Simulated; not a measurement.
**A series of single points on Pt**

System: Pt (2 atoms in the cell).
Method: DFT, revPBE, plane waves (420 eV) with PAW, scalar-relativistic, no spin polarisation.

The 5 runs differ only in the geometry, by an even scaling of the cell at fixed fractional positions.

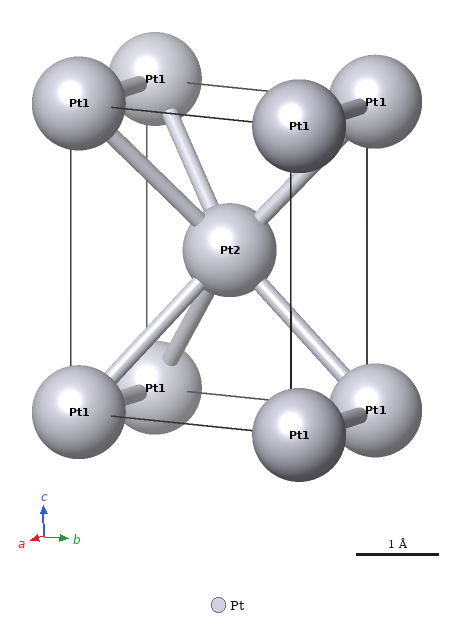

Figure 1. The structure of run 3 (ball-and-stick view of the reduced cell, seen slightly off an axis; atoms are numbered from 1 in the order of the input).

### Input of run 3
```yaml
crystal:
  lattice:
    - [-2.1855165435, 2.5473948609, 1.3636003496]
    - [2.5473948609, -2.1855165435, 1.3636003496]
    - [2.6359500346, 2.6359500346, -0.7008195485]
  atoms:
    - { symbol: Pt, position: [0.0158658084, 0.9841341916, 0.0] }
    - { symbol: Pt, position: [0.7341341916, 0.2658658084, 0.5] }
hamiltonian:
  xc: revpbe
  pseudopotentials:
    kind: paw
    paw:
      Pt: "pseudopotentials/Pt.paw"
basis:
  ecutwfc: 420
  fft_grid_basis: typed
kpoints:
  mp_grid: { grid: [14, 14, 10], shift: [0, 0, 0] }
magnetization:
  spin_polarized: false
scf:
  occupations: { method: fermi_dirac, width: 0.1 }
  lower_state_search: "off"
output:
  stress: true
```

Lattice vectors (Å) and fractional positions of run 3:
```
  -2.185517    2.547395    1.363600
   2.547395   -2.185517    1.363600
   2.635950    2.635950   -0.700820
Pt  0.015866  0.984134 -0.000000
Pt  0.734134  0.265866  0.500000
```

Run 2 differs from it as follows:
```diff
-    - [-2.1855165435, 2.5473948609, 1.3636003496]
-    - [2.5473948609, -2.1855165435, 1.3636003496]
-    - [2.6359500346, 2.6359500346, -0.7008195485]
+    - [-2.1571299987, 2.5143080657, 1.3458892495]
+    - [2.5143080657, -2.1571299987, 1.3458892495]
+    - [2.6017130421, 2.6017130421, -0.6917169657]
```

### Results, with one run withheld

```tsv
run	volume per atom (Å³)	free energy per atom, from the lowest run given (meV)	pressure (GPa)
1	15.580	66.80	21.63
2	16.935	?	?
3	17.612	0.00	−7.38
4	18.289	43.55	−12.96
5	18.967	107.70	−17.18
```

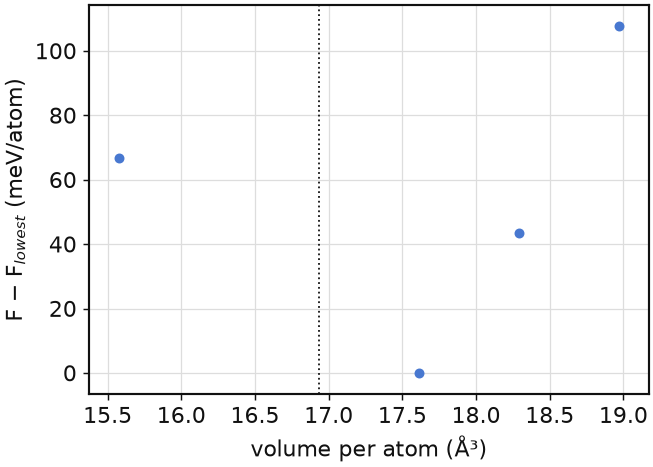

Figure 2. Free energy per atom of the runs given; the dotted line marks run 2.

Estimate the energy of run 2 from the others.

A quadratic polynomial in V^(−2/3) (the Birch–Murnaghan form), fitted to the 4 runs given, misses them by at most 0.77 meV per atom. With x = V^(−2/3) − 0.14817 Å⁻², it reads F = −2.7389 − 6821.8 x + 1.0338e+06 x² (meV per atom). At run 2 it gives −13.96 meV per atom, and the run itself gives −16.47. The slope of the fit gives a pressure −dF/dV of 0.33 GPa there, and the run prints −0.09 GPa. The two needn't agree exactly: the fit is approximate, and the printed stress carries an error of its own. The fit has its minimum at 16.963 Å³ per atom, where V d²F/dV² gives 199 GPa. Cell shape and fractional positions are held, so this is the stiffness under even scaling; the relaxed bulk modulus wasn't computed.

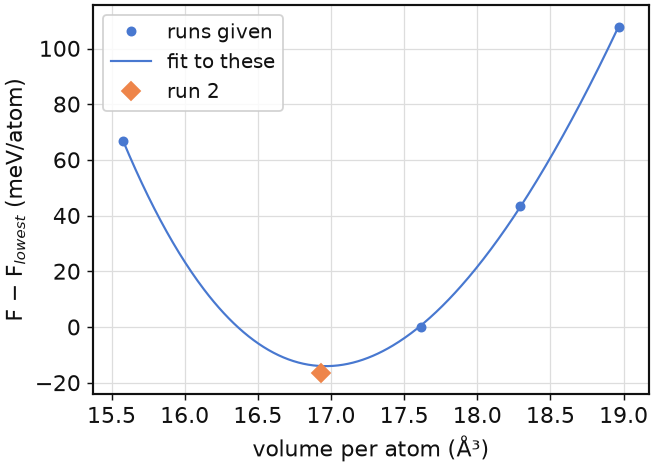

Figure 3. The fit and the withheld run.

### Output, shortened to warnings, some set-up lines, iterations and results (run 2)
```
Basis set: ecut = 420 eV, 663 PW (Γ)
Symmetry: 4 space group operations
k-points: 534 of 1960
Initial density: superposition of atomic densities (neutral atoms: chi_scale 0, normalization atom), corrected by the library's trained network
[...]
SCF iter   1: F=—  HF=-25065.393847 eV  |F-HF|=—  |Δ(HF+E_count)|=         —  Δρ=9.36e-3  dr2=6.94e-3  ethr=1.77e-3  ⟨swp⟩=4.9  Hψ=44487  notcnv=0
SCF iter   2: F=—  HF=-25065.396487 eV  |F-HF|=—  |Δ(HF+E_count)|=   2.64e-3  Δρ=5.23e-3  dr2=2.38e-3  ethr=1.93e-5  ⟨swp⟩=2.0  Hψ=20290  notcnv=0
SCF iter   3: F=—  HF=-25065.397030 eV  |F-HF|=—  |Δ(HF+E_count)|=   5.43e-4  Δρ=4.44e-4  dr2=3.20e-5  ethr=6.62e-6  ⟨swp⟩=2.5  Hψ=16767  notcnv=0
SCF iter   4: F=—  HF=-25065.397040 eV  |F-HF|=—  |Δ(HF+E_count)|=   9.87e-6  Δρ=9.46e-5  dr2=1.79e-6  ethr=8.88e-8  ⟨swp⟩=2.3  Hψ=18763  notcnv=0
SCF iter   5: F=-25065.397040 eV  HF=-25065.397040 eV  |F-HF|=3.78e-8  |Δ(HF+E_count)|=   5.53e-7  Δρ=2.04e-5  dr2=8.66e-8  ethr=4.98e-9  ⟨swp⟩=2.5  Hψ=17186  notcnv=0
SCF iter   6: F=-25065.397040 eV  HF=-25065.397040 eV  |F-HF|=1.12e-9  |Δ(HF+E_count)|=   4.70e-8  Δρ=4.55e-6  dr2=5.63e-9  ethr=2.40e-10  ⟨swp⟩=2.4  Hψ=42255  notcnv=0
SCF 1 converged in 6 iterations: F = -25065.397040 eV  dr2 = 5.63e-9
SCF converged after 6 iterations
Free energy (F): -25065.397040 eV
Harris-Foulkes:  -25065.397040 eV  (|F-HF|=1.12e-9)
Internal energy: -25065.323984 eV  (E = F + TS)
E sigma→0 (E₀):  -25065.360512 eV
Entropy (-TS):   -0.073056 eV (-36.528 meV/atom)
Fermi energy:    20.240237 eV
--- Per-component energies (eV) ---
  E_band       = -363.147557
  E_kinetic    = 1273.408077
  E_local      = -3326.435363  (includes V_loc(G=0)·N_el)
  E_nonlocal   = 398.518958
  E_hartree    = 1235.924492
  E_xc         = -523.008861
  E_vxc        = -604.258376  (∫ρ·V_xc dr)
  E_paw        = -18927.400906  (= ΣΔE_a)
  E_vpaw       = -576.228266  (= ΣTr[D̂ρ^β])
  E_aug_tail   = 0.000388  (compensation charges beyond the density's cutoff)
  E_ewald      = -5196.276743
  E_core_change = -0.054026  (= ΣΔE_core)
  E_smearing   = -0.073056  (= −TS)
  E_closure    = 0.000000  (closes the sum)
  Σ components = -25065.397040   (vs F -25065.397040, Δ=0.00e0)
--- Stress (GPa, compression-positive) ---
       -0.055053      -0.009018       0.001366
       -0.009018      -0.055053       0.001366
        0.001366       0.001366      -0.151917
  P = ⅓ Tr σ = -0.0873 GPa (-0.873 kbar)
```

Notes: Spin–orbit coupling is left out, which matters for Pt.

Timing: 5 timed runs behind this (revPBE equation of state; inputs of 2 atoms) took 8.7 to 9.4 s of wall time each (median 9.2 s), on 2 threads of Arm Neoverse V1. The hosts were shared, so the times are rough. The program was a development build.
